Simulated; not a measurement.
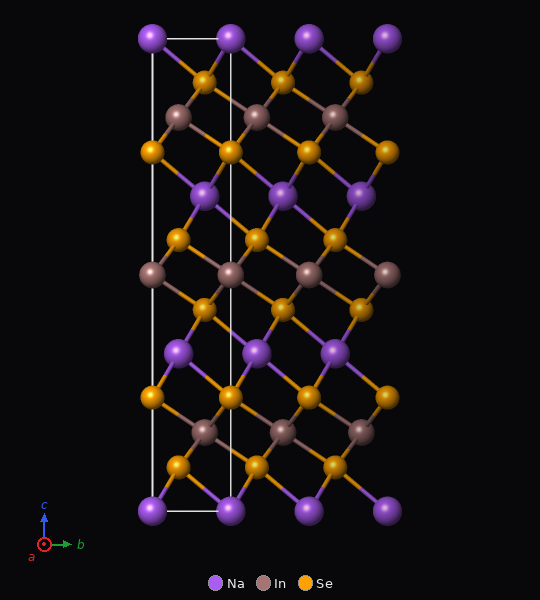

The picture looks along a close-packed row of the hexagonal mesh; c points upwards. Every atom sits on one of the three columns of the mesh; call them A, B, C in the order in which they first turn up. The sequence starts with the first layer at or above the cell's origin.

System NaInSe2; source of the atomic positions: the input geometry of an electronic-structure calculation (not necessarily at equilibrium); the starting structure was generated, so it need not be a known form of this composition.

> List the layers of one repeat.

Na(A) – Se(B) – In(C) – Se(A) – Na(B) – Se(C) – In(A) – Se(B) – Na(C) – Se(A) – In(B) – Se(C) (twelve layers in 20.88 Å).

> How are the Se layers alone stacked?

Se layers alone: BACBAC, the cubic close-packed type.

> Which positions between or in the Se layers do the other atoms fill?

In: three octahedral sites; Na: three octahedral sites, counted in one hexagonal cell.

> What short polytype symbol fits?

Polytype symbol O3, Delmas's symbol (site of Na and number of slabs in the repeat).

Heights of the layers:

```json
{"layer": "1", "atoms (column)": "Na(A)", "height (Å)": "0.00", "to next (Å)": "1.94"}
{"layer": "2", "atoms (column)": "Se(B)", "height (Å)": "1.94", "to next (Å)": "1.54"}
{"layer": "3", "atoms (column)": "In(C)", "height (Å)": "3.48", "to next (Å)": "1.54"}
{"layer": "4", "atoms (column)": "Se(A)", "height (Å)": "5.02", "to next (Å)": "1.94"}
{"layer": "5", "atoms (column)": "Na(B)", "height (Å)": "6.96", "to next (Å)": "1.94"}
{"layer": "6", "atoms (column)": "Se(C)", "height (Å)": "8.90", "to next (Å)": "1.54"}
{"layer": "7", "atoms (column)": "In(A)", "height (Å)": "10.44", "to next (Å)": "1.54"}
{"layer": "8", "atoms (column)": "Se(B)", "height (Å)": "11.98", "to next (Å)": "1.94"}
{"layer": "9", "atoms (column)": "Na(C)", "height (Å)": "13.92", "to next (Å)": "1.94"}
{"layer": "10", "atoms (column)": "Se(A)", "height (Å)": "15.86", "to next (Å)": "1.54"}
{"layer": "11", "atoms (column)": "In(B)", "height (Å)": "17.40", "to next (Å)": "1.54"}
{"layer": "12", "atoms (column)": "Se(C)", "height (Å)": "18.94", "to next (Å)": "1.94"}
```

Cost: the run behind this (4 atoms in its input) took 2.5 min on 2 threads of Arm Neoverse V1, with a peak memory of 0.51 GiB. Command: `dft run input.yaml --threads 2 --pin off --max-ram 3686MiB --backend cpu --events-out ev --progress --plain --runs-dir out`. The host was shared, so the time is rough. The program was a development build.
